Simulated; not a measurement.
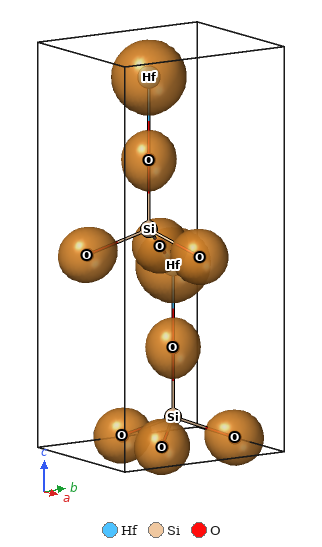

*HfSiO4. Isosurface of the valence pseudo-density at 1.5 e/Å³ (orange), seen slightly off an axis. Sticks mark near contacts.*

Space group P6₃mc; a structure generated by program, which may or may not match a known phase.

Level of theory: DFT PBE, scalar-relativistic, plane waves, PAW.

```xyz
12
Lattice="5.8419 0.0000 0.0000 -2.9210 5.0593 0.0000 0.0000 0.0000 9.5183" Properties=species:S:1:pos:R:3 pbc="T T T"
Hf    0.0000    3.3729    4.1685
Hf    2.9210    1.6864    8.9277
Si    0.0000    3.3729    0.5941
Si    2.9210    1.6864    5.3533
O     0.0000    3.3729    2.2265
O     2.9210    1.6864    6.9857
O     0.0000    4.9119    0.0499
O     1.5881    2.4560    4.8090
O    -1.3329    2.6033    0.0499
O     2.9210    0.1473    4.8090
O     1.3329    2.6033    0.0499
O     4.2539    2.4560    4.8090
```

Q: How is the density connected at this value?

A: At this value the density breaks into separate islands; it holds about 65 % of the electrons treated as valence (semicore included). It bridges none of the near contacts. It is pinched off along the sampled Si–O (1.63 Å) and Hf–O (1.94 Å) contacts. On the grid the lowest density along these lines, outside the cores, is 1 e/Å³ (Si–O, 1.63 Å) and 0.98 e/Å³ (Hf–O, 1.94 Å).

Q: Does the calculation make it a metal, or give it a gap?

A: It is gapped, with a Kohn–Sham gap of 4.8 eV at the computed k-points (the band edges may lie off the mesh, which would make the gap smaller).

Cost: the PBE cell relaxation behind this (12 atoms in its input) took 4.3 min (wall time) on one thread of Intel Xeon at 2.5 GHz (Skylake/Cascade Lake), with a peak memory of 0.67 GiB. The command was `dft run input.yaml --threads 1 --pin off --max-ram 2560MiB --backend cpu --events-out ev --progress --plain --runs-dir out`. The host was shared, and the program was a development build.
